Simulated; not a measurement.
Input file:

```
crystal:
  lattice:
    - [4.5724917486, 0.0, 0.0]
    - [-2.2862458743, 3.9598940129, 0.0]
    - [0.0, 0.0, 8.0367069228]
  atoms:
    - { symbol: La, position: [0.0, 0.0, 0.0] }
    - { symbol: La, position: [0.0, 0.0, 0.5] }
    - { symbol: Sb, position: [0.3333333333, 0.6666666667, 0.25] }
    - { symbol: Sb, position: [0.6767679471, 0.3535358942, 0.75] }
basis:
  ecutwfc: 420
  ecutrho_ratio: 4
kpoints:
  mp_grid: { grid: [8, 8, 4] }
hamiltonian:
  xc: pbe
scf:
  occupations: { method: gaussian, width: 0.05 }
output:
  forces: true
  stress: true
  eigenvalues: true
  write_density: true
  write_potential: true
  elf: true
  volumetric_format: npy
```

Launched as:

```sh
dft run input.yaml --threads 2 --pin off --max-ram 2662MiB --backend cpu --events-out ev --progress --plain --runs-dir out
```

Below, planes, directions and counts refer to the conventional cell (a = 8.04 Å, b = 4.57 Å, c = 7.92 Å, α = 90.00°, β = 90.00°, γ = 90.00°).

Space group Amm2; started from the NiAs prototype, which need not be the ambient phase; changed on purpose from its base cell (atom 4 (Sb) moved 0.08 A along y).

All numbers below come from DFT PBE, scalar-relativistic, plane waves, PAW.

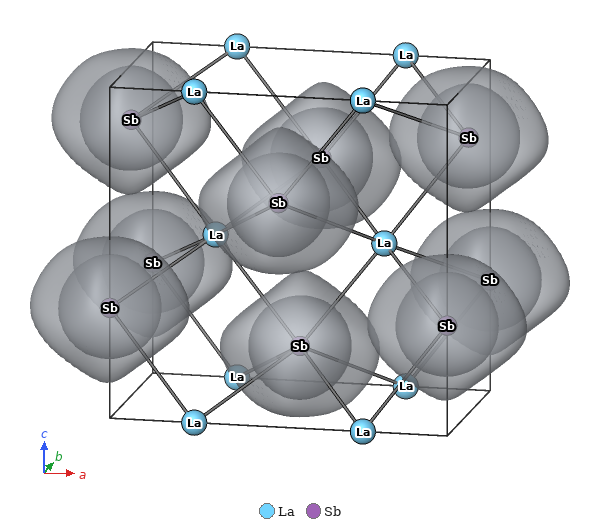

LaSb. Isosurface of the ELF at 0.55 (grey), seen slightly off an axis. Only the valence region is drawn (cores and ρ < 0.01 e/Å³ removed). Sticks mark near contacts.

Core electrons are frozen (PAW), and the valence fields are smoothed inside the atomic spheres.

### Describe the localisation domains.

The ELF exceeds this value in four regions wrapped around Sb (the valence shell of each), counted in one cell of 8 atoms. Regions shared between cells count once.

Values along the shortest contacts:
La–Sb (3.25 Å): the ELF peaks at about 0.60 in the valence shell of Sb, 1.3 Å from its nucleus, and drops to about 0.25 between the two atoms. La–Sb (3.32 Å): the ELF peaks at about 0.65 in the valence shell of Sb, 1.3 Å from its nucleus, and drops to about 0.25 between the two atoms.

The PBE single point behind this (4 atoms in its input) took 22 s of wall time on 2 threads of Arm Neoverse V2, with a peak memory of 0.51 GiB. The host was shared, so the time is rough. The program was a development build.
